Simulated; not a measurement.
The compound is BeBr2 (space group Fm-3m, No. 225), taken as the geometry relaxed with the program, DFT, PBE, PAW with the program's default frozen-core files, scalar-relativistic; the starting structure was generated, so it need not be a known form of this composition.

```xyz
12
Lattice="6.4845 0.0000 0.0000 0.0000 6.4845 0.0000 0.0000 0.0000 6.4845" Properties=species:S:1:pos:R:3 pbc="T T T"
Be    0.0000    0.0000    0.0000
Br    1.6211    4.8633    4.8633
Br    1.6211    1.6211    4.8633
Be    0.0000    3.2422    3.2422
Br    1.6211    1.6211    1.6211
Br    1.6211    4.8633    1.6211
Be    3.2422    0.0000    3.2422
Br    4.8633    4.8633    1.6211
Br    4.8633    1.6211    1.6211
Be    3.2422    3.2422    0.0000
Br    4.8633    1.6211    4.8633
Br    4.8633    4.8633    4.8633
```

Bonds are taken as Be–Br below 3.2 Å; no other contact counts. The graph is simplified in the usual way: terminal and isolated atoms are pruned, two-connected atoms become edges.

Derive the underlying net.

The result is a binodal (4,8)-connected, three-periodic net: Br is a 4-connected node; Be is an 8-connected node, in the ratio 2:1. It is the flu net, known from fluorite. It is a single net, without interpenetration.

```csv
node,links,point symbol,coordination sequence
Br,4,4⁶,4 22 24 82 64
Be,8,4¹²·6¹²·8⁴,8 12 48 42 128
```

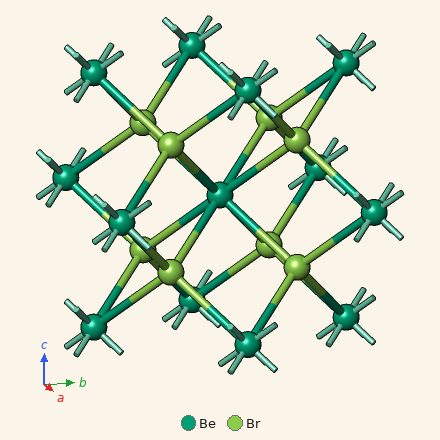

Nodes are coloured by element. Short stubs are edges that leave the cut-out.

Time and hardware: the run behind this (3 atoms in its input) needed 21 s on one thread (processor not recorded). The program was a development build.
